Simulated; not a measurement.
**SnS: density, localisation and related maps**

Input file:

```
crystal:
  lattice:
    - [0.0, 2.9035652204, 2.9035652204]
    - [2.9035652204, 0.0, 2.9035652204]
    - [2.9035652204, 2.9035652204, 0.0]
  atoms:
    - { symbol: Sn, position: [0.0, 0.0, 0.0] }
    - { symbol: S, position: [0.5, 0.5, 0.5] }
kpoints:
  mp_grid: { grid: [8, 8, 8] }
  band_path:
    path:
      - [0.0, 0.0, 0.0]
      - [0.5, 0.0, 0.5]
      - [0.625, 0.25, 0.625]
      - [0.375, 0.375, 0.75]
      - [0.5, 0.5, 0.5]
      - [0.5, 0.25, 0.75]
      - [0.5, 0.475, 0.525]
      - [-0.062419, -0.031331, 0.468831]
    npoints: 1
hamiltonian:
  xc: r2scan
scf:
  occupations: { method: fermi_dirac, width: 0.02 }
  n_extra_bands: 8
magnetization:
  noncollinear: true
  spin_orbit: true
output:
  forces: true
  stress: true
  eigenvalues: true
  write_density: true
  write_potential: true
  elf: true
  volumetric_format: npy
```

Below, planes, directions and counts refer to the conventional cell (a = 5.81 Å, b = 5.81 Å, c = 5.81 Å, α = 90.00°, β = 90.00°, γ = 90.00°).

Space group Fm-3m; started from the rocksalt prototype, which need not be the ambient phase.

Computed with an electronic-structure code, DFT, r2SCAN with spin-orbit coupling, plane waves, PAW.

The density is the valence pseudo-density of a PAW calculation; it isn't the true density close to the nuclei.

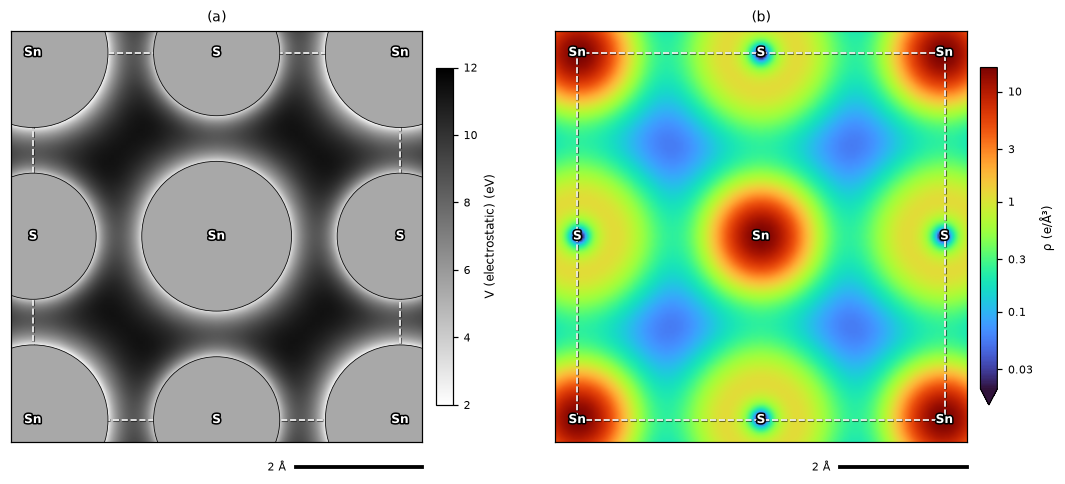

Figure 1. (a) electrostatic potential energy of an electron; (b) valence charge density (pseudo) on the (001) plane of the conventional cell. Grey discs cover the atomic cores in the potential map.

Q: What does the map show?

A: The plane passes through Sn and S nuclei. Sn–S (2.90 Å): ρ at the midpoint is about 0.24 e/Å³. Between the atoms the lowest density in this plane is 0.06 e/Å³. Outside the cores the potential energy rises away from the atoms and is highest about 1.7 Å from the nearest atoms; its zero is arbitrary.

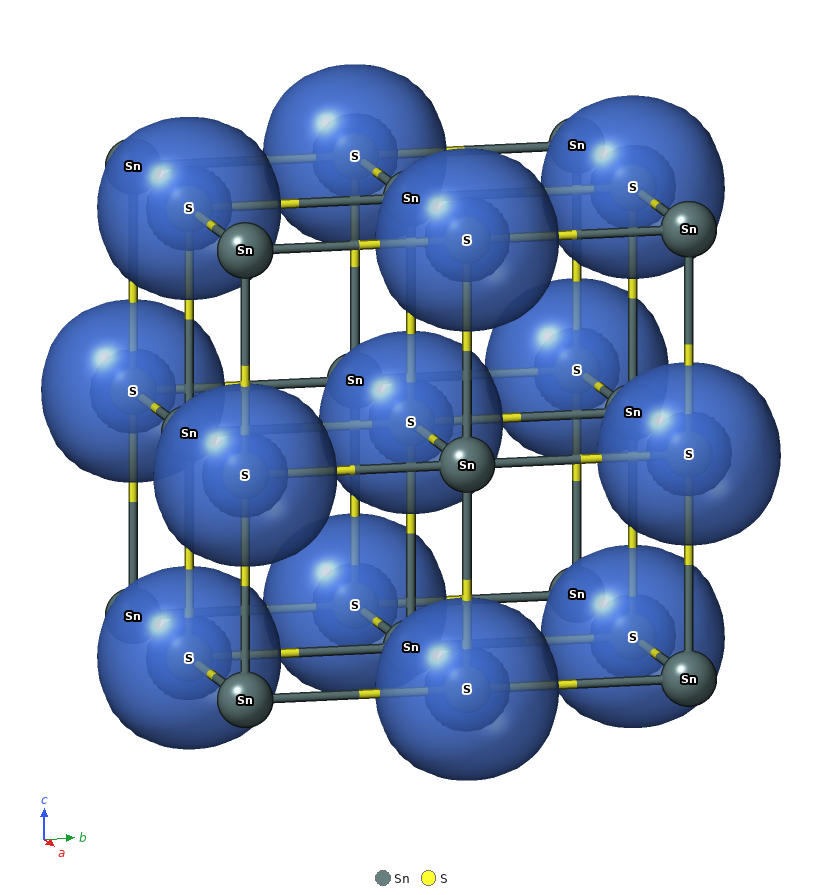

Figure 2. Isosurface of the ELF at 0.7 (blue), seen slightly off an axis. Only the valence region is drawn (cores and ρ < 0.01 e/Å³ removed). Sticks mark near contacts.

Q: What do the ELF domains correspond to?

A: At this value the surface marks out four regions wrapped around S (the valence shell of each), counted in one cell of 8 atoms. Regions shared between cells count once. Along the contacts the grid gives the following. Sn–S (2.90 Å): the ELF peaks at about 0.85 in the valence shell of S, 0.8 Å from its nucleus, and drops to about 0.30 between the two atoms.

Time and hardware: the run behind this (2 atoms in its input) needed 3.3 s (wall time) on one NVIDIA H100 GPU, with 2 threads of AMD EPYC 7R13 (Zen 3). The host was shared, and the program was a development build.
